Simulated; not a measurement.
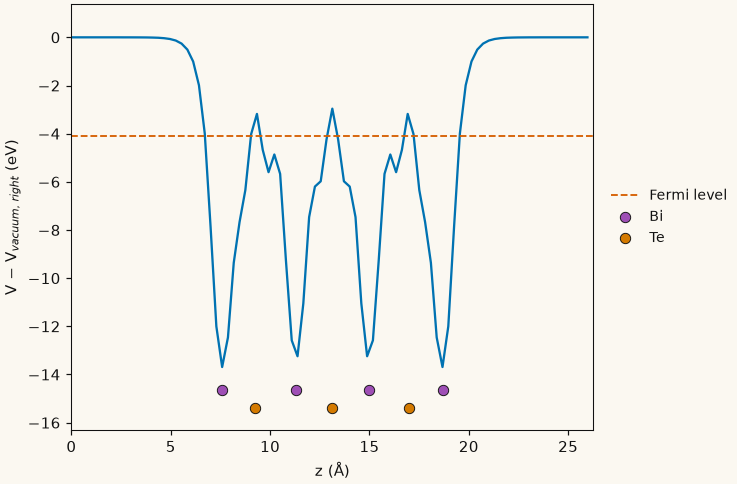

Plane-averaged electrostatic potential energy of an electron across the slab; circles at the bottom mark the heights of the atoms.

The material is a (111) slab cut from BiTe (Fm-3m), of composition Bi$_{4}$Te$_{3}$ (not the bulk's), ended by Bi planes, 7 atoms in the cell.

Method: DFT PBE, scalar-relativistic, plane waves, PAW, no spin polarisation, 9×9×1 k mesh, 420 eV cutoff, Gaussian smearing of 0.1 eV.

Read off the work function of each face.

The work function is 4.09 eV, the same on both faces. The two vacuum levels agree, so the slab has no net dipole along its normal.

How thick are slab and vacuum?

The outermost atoms are 11.1 Å apart, which leaves 15.2 Å of vacuum in a cell 26.3 Å high.

Spin-orbit coupling is left out, which matters for Bi.

Run time: the PBE single point behind this (7 atoms in its input) took 1.8 min of wall time on 2 threads of Arm Neoverse V2, with a peak memory of 1.3 GiB. The host was shared with other jobs. The program was a development build.
